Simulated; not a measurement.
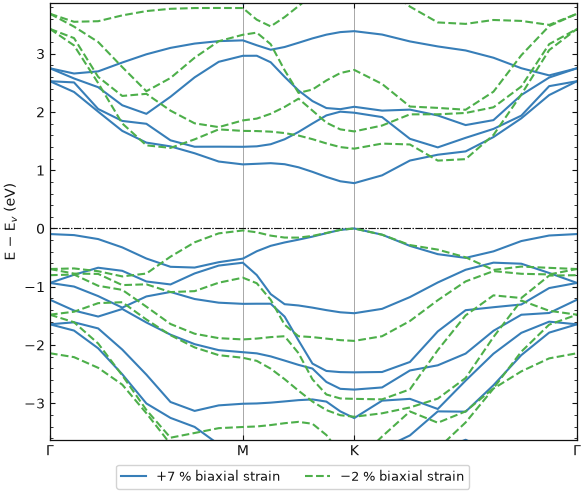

Band structures of Te₂Mo (slab), 3 atoms in the cell, in two conditions, on a common k axis. Each is counted from its own valence-band top. Level of theory: DFT PBE+D3(BJ), scalar-relativistic, plane waves, PAW, no spin polarisation.

What does the change do to the gap?

With +7 % biaxial strain the gap along the path is 0.78 eV, direct; with −2 % biaxial strain the gap along the path is 1.17 eV, indirect. The change is 0.39 eV from the first to the second.

The top valence band spans 0.7 eV in the first set and 0.8 eV in the second.

Spin-orbit coupling is left out, which matters for Te.

Timing: of two timed runs behind this (PBE+D3(BJ) relaxation), the shorter needed 46 s of wall time and the longer 83 s, on one thread of Intel Xeon 6975P-C (Granite Rapids). Shared hosts; development build.
